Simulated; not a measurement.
**Se: geometry relaxation (part 1 of 2)**

System: Se (8 atoms in the cell).
Method: DFT PBE, scalar-relativistic, plane waves, PAW, no spin polarisation.

The structure was made by a generator, so it may or may not be a known phase. Figures and captions count atoms from 1; the log counts them from 0 in places.

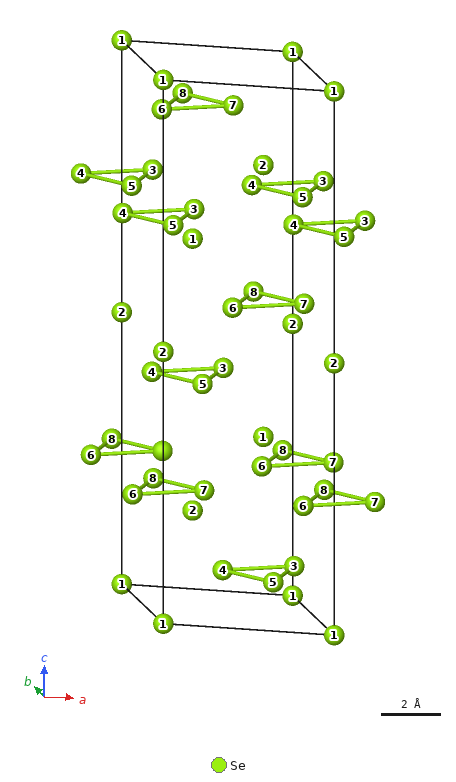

The structure as given in the input (ball-and-stick view of the cell 3 times as large as that of the calculation, set on its symmetry axes, seen slightly off an axis; atoms are numbered from 1 in the order of the input).

## Summary

- outcome: converged
- space group (tolerance 0.01 Å): R-3c (167)
- electrons treated: 128
- free energy: −43750.2609 eV
- Fermi energy: 7.676 eV
- gap on the k-point mesh: none (metallic)
- pressure: 0.00 GPa
- final volume: 209.53 Å³
- largest force (length of the vector) at the end: under 0.001 eV/Å
- final cell: a = 7.406 Å, b = 7.406 Å, c = 7.406 Å, α = 48.58°, β = 48.58°, γ = 48.58°
- hardware: 1 thread of Arm Neoverse V1, 24 GiB of memory available, shared host
- wall time: 3.9 min
- peak memory: 0.69 GiB

## Input
```yaml
crystal:
  lattice:
    - [3.0637092626, 1.7688333675, 6.401660074]
    - [-3.0637092626, 1.7688333675, 6.401660074]
    - [0.0, -3.537666735, 6.401660074]
  atoms:
    - { symbol: Se, position: [0.0, 0.0, 0.0] }
    - { symbol: Se, position: [0.5, 0.5, 0.5] }
    - { symbol: Se, position: [0.9883961544, 0.75, 0.5116038456] }
    - { symbol: Se, position: [0.5116038456, 0.9883961544, 0.75] }
    - { symbol: Se, position: [0.75, 0.5116038456, 0.9883961544] }
    - { symbol: Se, position: [0.0116038456, 0.25, 0.4883961544] }
    - { symbol: Se, position: [0.4883961544, 0.0116038456, 0.25] }
    - { symbol: Se, position: [0.25, 0.4883961544, 0.0116038456] }
basis:
  ecutwfc: 420
kpoints:
  mp_grid: { grid: [6, 6, 6] }
hamiltonian:
  xc: pbe
scf:
  occupations: { method: gaussian, width: 0.1 }
output:
  forces: true
  stress: true
  eigenvalues: true
  write_density: true
  write_potential: true
  elf: true
  volumetric_format: npy
relax:
  adjacent_minimum: "off"
  f_tol: 0.01
  max_steps: 80
  cell: { stress_tol: 0.05 }
```

Command:
```bash
dft run input.yaml --threads 1 --pin off --max-ram 2560MiB --backend cpu --events-out ev --progress --plain --runs-dir out
```

## What the program printed
```
Engine: dft, aarch64-unknown-linux-gnu
Pseudopotentials: kind: paw
Pseudopotential: Se, paw, valence charge 16, recommended cutoff 420 eV (normal), Se.paw
Functional definition: PBE
  parameter kappa = 0.804
  parameter beta = 0.06672455060314922
  exchange = pbe_x(kappa = kappa, mu = beta*pi^2/3)
  correlation = pbe_c(beta = beta)
Crystal: 8 atoms, lattice volume = 208.151 Å³
Basis set: ecut = 420 eV, 4029 PW (Γ), exchange–correlation on 100×100×100 points (8 copies of the dense FFT grid, shifted against one another)
Bands: 77, of which v1, the nominal top of the filled ones, is band 64 counted from 1 (63 counted from 0)
Symmetry: 12 space group operations
Space group: R-3c (ITA 167), of the structure as read, at distance tolerance 5.9e-5 Å
k-points: 32 of 216
Non-local potential: Se, projectors of the file, l = 0: 2, l = 1: 2, l = 2: 3, l = 3: 1
PAW form: soft (Blöchl's): semilocal exchange-correlation on the pseudo side does not see the compensation charge
PAW one-centre angular grid: Se, 590 points (default); XC on 64 Gauss nodes
Initial density: superposition of atomic densities (neutral atoms: chi_scale 0, normalization atom), corrected by the library's trained network
Initial wavefunctions: pseudopotential atomic-orbital guess
Functional: x = pbe(κ = 0.804, μ = 0.2195149727645171), c = pbe(β = 0.06672455060314922)
SCF iter   1: F=—  HF=-43750.255108 eV  |F-HF|=—  |Δ(HF+E_count)|=         —  Δρ=2.54e-3  dr2=1.09e-2  ethr=1.77e-3  ⟨swp⟩=6.1  Hψ=9039  notcnv=0  defer=25
preconditioner: auto → LDOS  [metal: Δε(μ)=0.057 eV  Ē_g=9.882 eV  σ=0.100 eV  W_gap=0.31  n_scr=58 (ndim 8)  ℏωp=17.8 eV  f_vac=0.073  D(μ)=3.69/eV (n_scr^D=20)  β→1.0]
SCF iter   2: F=—  HF=-43750.257842 eV  |F-HF|=—  |Δ(HF+E_count)|=   2.73e-3  Δρ=8.15e-4  dr2=1.75e-3  ethr=8.52e-6  ⟨swp⟩=2.0  Hψ=3615  notcnv=0  defer=31
SCF iter   3: F=—  HF=-43750.257440 eV  |F-HF|=—  |Δ(HF+E_count)|=   4.02e-4  Δρ=2.98e-4  dr2=3.02e-4  ethr=1.37e-6  ⟨swp⟩=3.0  Hψ=4488  notcnv=0  defer=31
SCF iter   4: F=—  HF=-43750.257377 eV  |F-HF|=—  |Δ(HF+E_count)|=   6.30e-5  Δρ=5.82e-5  dr2=7.83e-6  ethr=2.36e-7  ⟨swp⟩=2.7  Hψ=4122  notcnv=0  defer=31
SCF iter   5: F=—  HF=-43750.257394 eV  |F-HF|=—  |Δ(HF+E_count)|=   1.67e-5  Δρ=1.25e-5  dr2=3.32e-7  ethr=6.12e-9  ⟨swp⟩=2.0  Hψ=3071  notcnv=0  defer=31
SCF iter   6: F=-43750.257394 eV  HF=-43750.257394 eV  |F-HF|=1.57e-8  |Δ(HF+E_count)|=   2.95e-7  Δρ=2.19e-6  dr2=1.11e-8  ethr=7.81e-11  ⟨swp⟩=11.9  Hψ=18136  notcnv=0
SCF 1 converged in 6 iterations: F = -43750.257394 eV  dr2 = 1.11e-8
  greatest PAW one-centre occupation: 1.000 electrons in one spin orbital (limit 2), on the Se atom at site 5 (counted from 0), in its partial waves of l = 2
relax step   1: F+E_penalty+E_count = -43750.25739395 eV  Δ(F+E_penalty+E_count) = +0.000e0 eV  max|allowed force component| = 6.287e-3 eV/Å  Δτ_max = 0.0000 Å  P = +0.114 GPa  Ω = 208.151 Å³  (6 SCF iters, dr2 threshold 1.00e-7 eV, accepted)
Crystal: 8 atoms, lattice volume = 209.574 Å³
Basis set: ecut = 420 eV, 4059 PW (Γ), exchange–correlation on 100×100×100 points (8 copies of the dense FFT grid, shifted against one another)
Initial density: handed on by an earlier stage of this run
Initial wavefunctions: those handed on with the density
iter 1 solved again at ethr=2.79e-7 eV; its pass at ethr=3.10e-3 eV (dr2=3.57e-4 eV) is discarded
SCF iter   1: F=—  HF=-43750.259700 eV  |F-HF|=—  |Δ(HF+E_count)|=         —  Δρ=3.11e-4  dr2=2.43e-4  ethr=2.79e-7  ⟨swp⟩=3.1  Hψ=11589  notcnv=0
preconditioner: auto → LDOS  [metal: Δε(μ)=0.051 eV  Ē_g=9.866 eV  σ=0.100 eV  W_gap=0.27  n_scr=58 (ndim 8)  ℏωp=17.8 eV  f_vac=0.079  D(μ)=3.65/eV (n_scr^D=20)  β→1.0]
SCF iter   2: F=—  HF=-43750.259720 eV  |F-HF|=—  |Δ(HF+E_count)|=   2.03e-5  Δρ=1.34e-4  dr2=6.70e-5  ethr=1.90e-7  ⟨swp⟩=2.0  Hψ=3187  notcnv=0
SCF iter   3: F=—  HF=-43750.259703 eV  |F-HF|=—  |Δ(HF+E_count)|=   1.71e-5  Δρ=4.96e-5  dr2=1.08e-5  ethr=5.23e-8  ⟨swp⟩=2.9  Hψ=4746  notcnv=0
SCF iter   4: F=—  HF=-43750.259700 eV  |F-HF|=—  |Δ(HF+E_count)|=   2.65e-6  Δρ=1.13e-5  dr2=4.88e-7  ethr=8.42e-9  ⟨swp⟩=2.0  Hψ=2974  notcnv=0
SCF iter   5: F=-43750.259700 eV  HF=-43750.259700 eV  |F-HF|=4.42e-9  |Δ(HF+E_count)|=   5.45e-8  Δρ=1.55e-6  dr2=6.79e-9  ethr=1.97e-10  ⟨swp⟩=8.8  Hψ=14751  notcnv=0
SCF 2 converged in 5 iterations: F = -43750.259700 eV  dr2 = 6.79e-9
  greatest PAW one-centre occupation: 1.000 electrons in one spin orbital (limit 2), on the Se atom at site 7 (counted from 0), in its partial waves of l = 2
relax step   2: F+E_penalty+E_count = -43750.25970023 eV  Δ(F+E_penalty+E_count) = -2.306e-3 eV  max|allowed force component| = 2.637e-3 eV/Å  Δτ_max = 0.0016 Å  P = -0.072 GPa  Ω = 209.574 Å³  energy of the carried Pulay correction = -6.605e-5 eV  (5 SCF iters, dr2 threshold 2.52e-7 eV, accepted)
Crystal: 8 atoms, lattice volume = 209.749 Å³
Basis set: ecut = 420 eV, 4101 PW (Γ), exchange–correlation on 100×100×100 points (8 copies of the dense FFT grid, shifted against one another)
iter 1 solved again at ethr=2.73e-7 eV; its pass at ethr=3.10e-3 eV (dr2=3.50e-4 eV) is discarded
SCF iter   1: F=—  HF=-43750.260703 eV  |F-HF|=—  |Δ(HF+E_count)|=         —  Δρ=3.79e-4  dr2=2.65e-4  ethr=2.73e-7  ⟨swp⟩=3.0  Hψ=11675  notcnv=0
preconditioner: auto → LDOS  [metal: Δε(μ)=0.045 eV  Ē_g=9.871 eV  σ=0.100 eV  W_gap=0.24  n_scr=58 (ndim 8)  ℏωp=17.8 eV  f_vac=0.077  D(μ)=3.65/eV (n_scr^D=20)  β→1.0]
SCF iter   2: F=—  HF=-43750.260689 eV  |F-HF|=—  |Δ(HF+E_count)|=   1.40e-5  Δρ=1.63e-4  dr2=7.45e-5  ethr=2.07e-7  ⟨swp⟩=3.0  Hψ=4606  notcnv=0
SCF iter   3: F=—  HF=-43750.260657 eV  |F-HF|=—  |Δ(HF+E_count)|=   3.23e-5  Δρ=4.52e-5  dr2=7.41e-6  ethr=5.82e-8  ⟨swp⟩=3.0  Hψ=4774  notcnv=0
SCF iter   4: F=—  HF=-43750.260678 eV  |F-HF|=—  |Δ(HF+E_count)|=   2.10e-5  Δρ=8.19e-6  dr2=1.19e-7  ethr=5.79e-9  ⟨swp⟩=2.2  Hψ=3470  notcnv=0
SCF iter   5: F=-43750.260678 eV  HF=-43750.260678 eV  |F-HF|=5.86e-9  |Δ(HF+E_count)|=   1.20e-7  Δρ=1.62e-6  dr2=3.60e-9  ethr=3.74e-11  ⟨swp⟩=8.5  Hψ=15198  notcnv=0
SCF 3 converged in 5 iterations: F = -43750.260678 eV  dr2 = 3.60e-9
relax step   3: F+E_penalty+E_count = -43750.26067769 eV  Δ(F+E_penalty+E_count) = -9.775e-4 eV  max|allowed force component| = 1.447e-2 eV/Å  Δτ_max = 0.0041 Å  P = -0.011 GPa  Ω = 209.749 Å³  energy of the carried Pulay correction = -6.803e-5 eV  (5 SCF iters, dr2 threshold 4.78e-8 eV, accepted)
Crystal: 8 atoms, lattice volume = 209.626 Å³
Basis set: ecut = 420 eV, 4089 PW (Γ), exchange–correlation on 100×100×100 points (8 copies of the dense FFT grid, shifted against one another)
iter 1 solved again at ethr=7.34e-8 eV; its pass at ethr=3.10e-3 eV (dr2=9.39e-5 eV) is discarded
SCF iter   1: F=—  HF=-43750.260807 eV  |F-HF|=—  |Δ(HF+E_count)|=         —  Δρ=1.67e-4  dr2=9.33e-5  ethr=7.34e-8  ⟨swp⟩=2.4  Hψ=10271  notcnv=0
preconditioner: auto → LDOS  [metal: Δε(μ)=0.043 eV  Ē_g=9.873 eV  σ=0.100 eV  W_gap=0.24  n_scr=58 (ndim 8)  ℏωp=17.8 eV  f_vac=0.077  D(μ)=3.65/eV (n_scr^D=20)  β→1.0]
SCF iter   2: F=—  HF=-43750.260782 eV  |F-HF|=—  |Δ(HF+E_count)|=   2.53e-5  Δρ=6.83e-5  dr2=1.22e-5  ethr=7.29e-8  ⟨swp⟩=2.0  Hψ=3153  notcnv=0
SCF iter   3: F=—  HF=-43750.260799 eV  |F-HF|=—  |Δ(HF+E_count)|=   1.78e-5  Δρ=1.38e-5  dr2=6.19e-7  ethr=9.57e-9  ⟨swp⟩=3.0  Hψ=4728  notcnv=0
SCF iter   4: F=—  HF=-43750.260799 eV  |F-HF|=—  |Δ(HF+E_count)|=   1.92e-7  Δρ=3.32e-6  dr2=3.70e-8  ethr=4.84e-10  ⟨swp⟩=2.0  Hψ=4512  notcnv=0
SCF iter   5: F=-43750.260799 eV  HF=-43750.260799 eV  |F-HF|=3.06e-10  |Δ(HF+E_count)|=   2.48e-9  Δρ=7.00e-7  dr2=9.45e-10  ethr=1.02e-11  ⟨swp⟩=7.1  Hψ=13460  notcnv=0
SCF 4 converged in 5 iterations: F = -43750.260799 eV  dr2 = 9.45e-10
relax step   4: F+E_penalty+E_count = -43750.26079925 eV  Δ(F+E_penalty+E_count) = -1.216e-4 eV  max|allowed force component| = 1.064e-2 eV/Å  Δτ_max = 0.0020 Å  P = +0.010 GPa  Ω = 209.626 Å³  energy of the carried Pulay correction = -6.011e-5 eV  (5 SCF iters, dr2 threshold 1.31e-8 eV, accepted)
Crystal: 8 atoms, lattice volume = 209.529 Å³
iter 1 solved again at ethr=4.97e-8 eV; its pass at ethr=3.10e-3 eV (dr2=6.36e-5 eV) is discarded
SCF iter   1: F=—  HF=-43750.260839 eV  |F-HF|=—  |Δ(HF+E_count)|=         —  Δρ=1.18e-4  dr2=6.39e-5  ethr=4.97e-8  ⟨swp⟩=2.0  Hψ=8522  notcnv=0
SCF iter   2: F=—  HF=-43750.260819 eV  |F-HF|=—  |Δ(HF+E_count)|=   2.08e-5  Δρ=4.34e-5  dr2=5.55e-6  ethr=4.97e-8  ⟨swp⟩=2.0  Hψ=3039  notcnv=0
SCF iter   3: F=—  HF=-43750.260838 eV  |F-HF|=—  |Δ(HF+E_count)|=   1.94e-5  Δρ=5.11e-6  dr2=1.18e-7  ethr=4.34e-9  ⟨swp⟩=2.0  Hψ=3165  notcnv=0
SCF iter   4: F=—  HF=-43750.260838 eV  |F-HF|=—  |Δ(HF+E_count)|=   2.54e-8  Δρ=1.40e-6  dr2=5.84e-9  ethr=5.53e-12  ⟨swp⟩=9.1  Hψ=17207  notcnv=0
SCF iter   5: F=-43750.260838 eV  HF=-43750.260838 eV  |F-HF|=3.57e-10  |Δ(HF+E_count)|=   6.40e-9  Δρ=3.76e-7  dr2=3.27e-10  ethr=4.56e-12  ⟨swp⟩=6.2  Hψ=12914  notcnv=0
SCF 5 converged in 5 iterations: F = -43750.260838 eV  dr2 = 3.27e-10
  greatest PAW one-centre occupation: 1.000 electrons in one spin orbital (limit 2), on the Se atom at site 6 (counted from 0), in its partial waves of l = 2
relax step   5: F+E_penalty+E_count = -43750.26083793 eV  Δ(F+E_penalty+E_count) = -3.869e-5 eV  max|allowed force component| = 2.348e-5 eV/Å  Δτ_max = 0.0013 Å  P = -0.000 GPa  Ω = 209.529 Å³  energy of the carried Pulay correction = -5.486e-5 eV  (5 SCF iters, dr2 threshold 7.08e-9 eV, accepted)
Initial wavefunctions: pseudopotential atomic-orbital guess (no wavefunctions were taken with the density)
iter 1 solved again at ethr=4.46e-8 eV; its pass at ethr=3.10e-3 eV (dr2=5.71e-5 eV) is discarded
SCF iter   1: F=—  HF=-43750.251023 eV  |F-HF|=—  |Δ(HF+E_count)|=         —  Δρ=4.46e-4  dr2=9.97e-6  ethr=4.46e-8  ⟨swp⟩=3.0  Hψ=15962  notcnv=0
preconditioner: auto → LDOS  [metal: Δε(μ)=0.044 eV  Ē_g=9.874 eV  σ=0.100 eV  W_gap=0.24  n_scr=58 (ndim 8)  ℏωp=17.8 eV  f_vac=0.077  D(μ)=3.65/eV (n_scr^D=20)  β→1.0]
SCF iter   2: F=—  HF=-43750.260875 eV  |F-HF|=—  |Δ(HF+E_count)|=   9.85e-3  Δρ=1.72e-5  dr2=1.25e-6  ethr=7.79e-9  ⟨swp⟩=2.0  Hψ=3247  notcnv=0
SCF iter   3: F=—  HF=-43750.260876 eV  |F-HF|=—  |Δ(HF+E_count)|=   2.24e-7  Δρ=6.80e-6  dr2=1.16e-7  ethr=9.75e-10  ⟨swp⟩=2.0  Hψ=3233  notcnv=0
SCF iter   4: F=—  HF=-43750.260876 eV  |F-HF|=—  |Δ(HF+E_count)|=   4.17e-7  Δρ=4.09e-6  dr2=7.46e-8  ethr=9.07e-11  ⟨swp⟩=2.0  Hψ=4522  notcnv=0
SCF iter   5: F=—  HF=-43750.260876 eV  |F-HF|=—  |Δ(HF+E_count)|=   1.81e-8  Δρ=5.27e-7  dr2=6.65e-10  ethr=5.83e-11  ⟨swp⟩=2.1  Hψ=3810  notcnv=0
SCF iter   6: F=-43750.260876 eV  HF=-43750.260876 eV  |F-HF|=7.28e-11  |Δ(HF+E_count)|=  8.80e-10  Δρ=1.54e-7  dr2=6.85e-11  ethr=1.00e-12  ⟨swp⟩=6.2  Hψ=11582  notcnv=0
SCF 6 converged in 6 iterations: F = -43750.260876 eV  dr2 = 6.85e-11
relax step   6: F+E_penalty+E_count = -43750.26087606 eV  Δ(F+E_penalty+E_count) = -3.813e-5 eV  max|allowed force component| = 4.271e-5 eV/Å  Δτ_max = 0.0000 Å  P = -0.000 GPa  Ω = 209.529 Å³  stress off target by 5.11e-4 GPa  SCF on the basis re-selected at this cell (its energy is not comparable with the rows above)  (6 SCF iters)
```

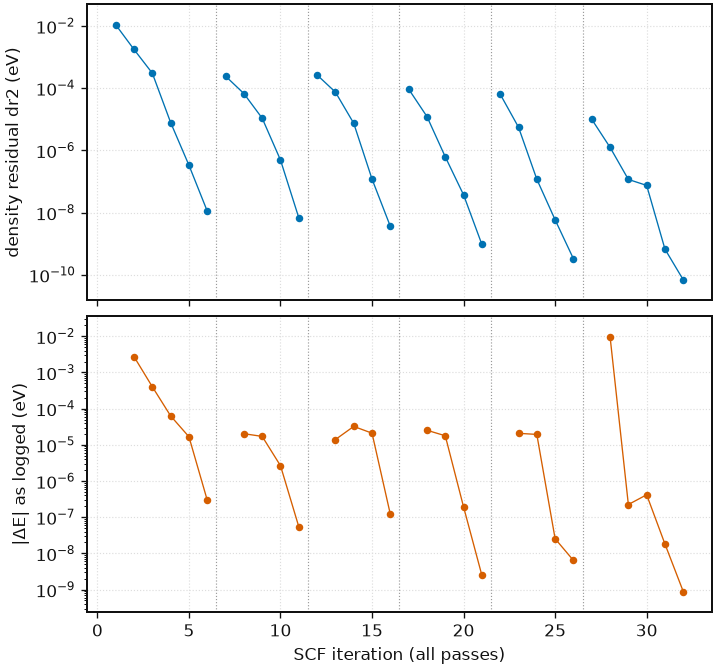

Convergence of the self-consistent field: density residual dr2 and size of the energy change against the SCF iteration. The dotted lines part the SCF passes of the relaxation: geometry steps, rejected trials and re-solves on a re-selected basis. The 6 passes take 5 to 6 iterations each, 32 in all.

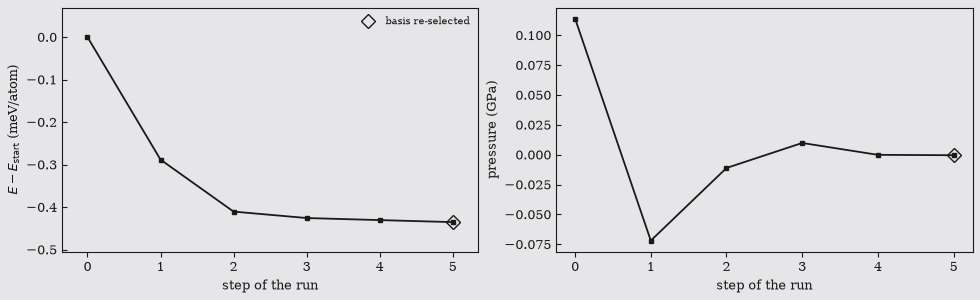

Progress of the relaxation, step by step (the first geometry is step 0 here and step 1 in the log).

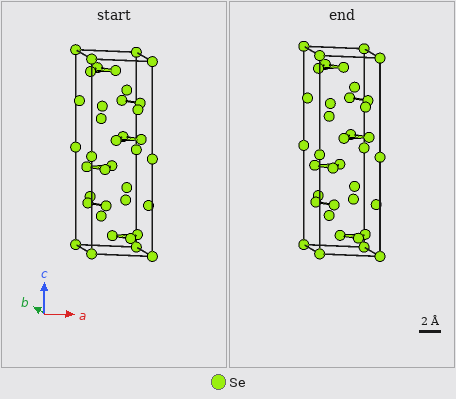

Before (left) and after (right) the relaxation, at one scale (ball-and-stick view of the cell 3 times as large as that of the calculation, set on its symmetry axes, seen slightly off an axis). Over 4 geometry steps the energy falls by 0.4 meV per atom. The largest force component goes from 0.0063 to under 0.0001 eV/Å. The pressure goes from 0.11 to 0.00 GPa. The largest moves relative to the cell, 0.009 Å, are those of Se3, Se4, Se5, Se6, Se7 and Se8. The drawn cell changes as follows: a = b 6.127 → 6.093 Å (−0.6 %), c 19.205 → 19.552 Å (+1.8 %); the volume changes by +0.7 %. The space group stays R-3c (No. 167). A last SCF at the same geometry on a re-selected plane-wave basis shifts the energy by next to nothing (0.0 meV per atom). (Atoms are counted from 1 in the order of the input.)
